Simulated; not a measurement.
Consider Ru.

```
Ru
1.0
     2.44212    0.00000    0.00000
     0.00000    2.44212    0.00000
     0.00000    0.00000    2.44212
Ru
1
Direct
  0.00000 0.00000 0.00000
```

Space group Pm-3m; set up as Ru, simple cubic; a generated structure, not necessarily the stable one; changed on purpose from its base cell (volume × 0.92); computed pressure about 22 GPa in this cell; the program warned that a starting moment wasn't kept; spin-polarised, but the moments vanished.

Computed with DFT, PBE, plane waves (420 eV) with PAW, scalar-relativistic.

Question: What will maps of the valence pseudo-density and electron localisation function show?

Answer: Ru–Ru (2.44 Å): the density is about 0.58 e/Å³ at the midpoint; the ELF is about 0.25 at the midpoint (no shared electron pair shows on this line).

Question: Does the calculation give a band gap?

Answer: It has no gap at the Fermi level in this calculation.

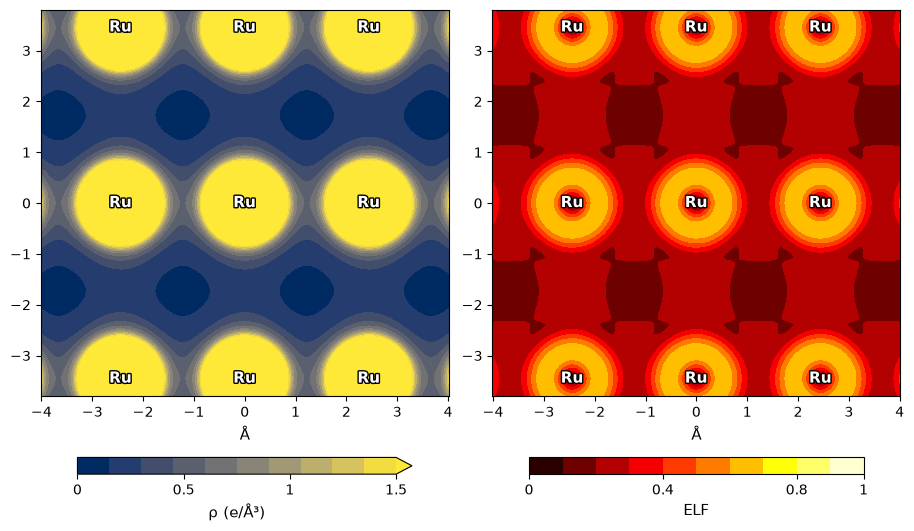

Computed valence pseudo-density and electron localisation function on the (011) plane of the conventional cell, in this order. 

In a PAW calculation such maps are meaningful between the atoms, not at the nuclei.

Time and hardware: a run of the PBE equation of state behind this took 2.9 s (wall time) on 2 threads of Arm Neoverse V2, with a peak memory of 0.25 GiB. Launch command: `dft run input.yaml --threads 2 --pin off --max-ram 6144MiB --backend cpu --events-out ev --progress --plain --runs-dir out`. The host was shared, so the time is rough. The program was a development build.
